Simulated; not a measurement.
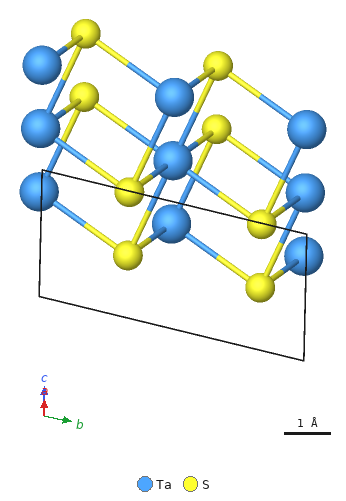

Phonons of a free-standing layer of TaS2 (a generated structure), space group P-3m1 (No. 164), at the zone centre. A ball-and-stick model of the 2 × 2 repeat of the cell, outlined in the plane, without the vacuum, seen from a free direction.

These are results of DFT PBE, scalar-relativistic, plane waves, PAW, not measurements. (plane-wave cutoff 420 eV; k-point mesh 18 × 18 × 1; occupations fermi dirac; smearing width 0.15 eV; no spin polarisation)

The frequencies depend somewhat on the k-mesh and the smearing.

Question: Which optical modes does it have, at what frequencies, and is it stable there?

Answer: The calculation's cell holds 3 atoms, so there are 6 optical modes, in 4 levels. The optical modes span E_u + E_g + A₁g + A₂u. No level is unstable.

```tsv
level	symmetry	frequency (cm⁻¹)	activity
1	E_u	201	infrared-active
2	E_g	255	Raman-active
3	A₁g	358	Raman-active
4	A₂u	361	infrared-active
```

In this calculation the crystal has no gap, so free carriers would screen its infrared response.

The modes drawn as arrows (one member of each degenerate set):

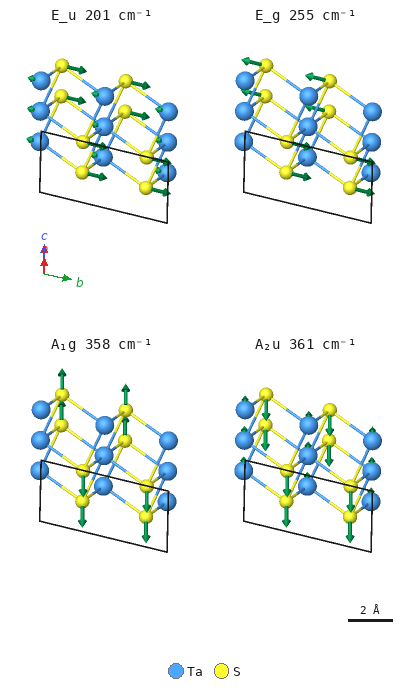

Limits of the set-up: the cell has an odd number of electrons but was run without spin polarisation; an odd number of electrons was run without spin polarisation, which fails if the electron would localise.

Timing: the PBE phonon run behind this needed 15 min (wall time) on one thread of Intel Xeon 6975P-C (Granite Rapids), with a peak memory of 1.9 GiB. Command: `dft run input.yaml --threads 1 --pin off --max-ram 3072MiB --backend cpu --events-out ev --progress --plain --runs-dir out`. The host was shared, and the program was a development build.
